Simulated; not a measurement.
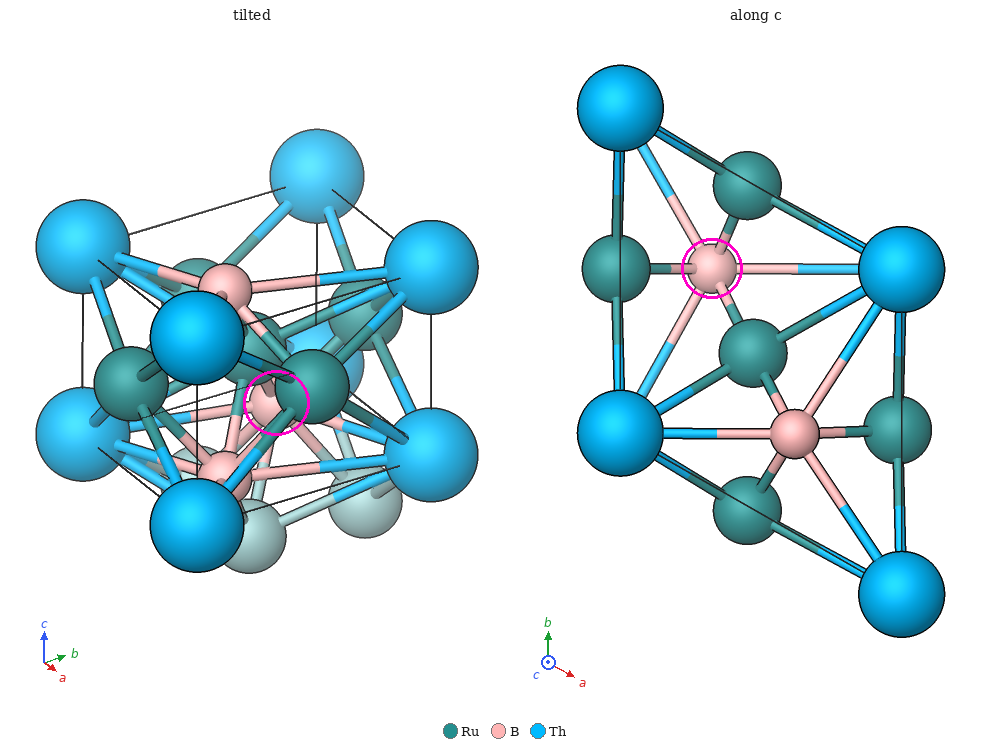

Crystal structure, ball-and-stick style, seen slightly off an axis and along the c axis. Thin lines show the unit cell, with boundary atoms drawn in all their periodic places. The neighbours of the ringed atom that lie outside the box are added in fainter colours.

Cell parameters: a = 5.613 Å, b = 5.625 Å, c = 3.096 Å, α = 90.39°, β = 89.88°, γ = 119.81°.

The bonds drawn are B–Ru up to 2.65 Å, B–Th up to 3.77 Å, Ru–Th up to 3.44 Å (cut-off distances).

The composition is ThB₂Ru₃.

Q: What is the undistorted parent?

A: It is a distorted form of a primitive hexagonal structure, space group P6/mmm (No. 191) within 0.60 Å: CeCo₃B₂ type.

Q: Which atom does the ring mark, and what are its neighbours?

A: It is a boron atom, bonded to six Ru and three Th (about 2.0 to 2.4 Å to Ru, 3.2 to 3.3 Å to Th).

Shown is a known structure type with the cell strained and the atoms shaken on purpose, as it stood before any relaxation. It was run through an electronic-structure code as a DFT input.

At this level of theory the cell isn't at rest (stretched, at -5 GPa and force components up to 2.4 eV/Å), so its distances can differ from those at equilibrium, the more so the softer the solid.

Run time: the run behind this (6 atoms in its input) took 9.6 min on 2 threads (processor not recorded). The program was a development build.
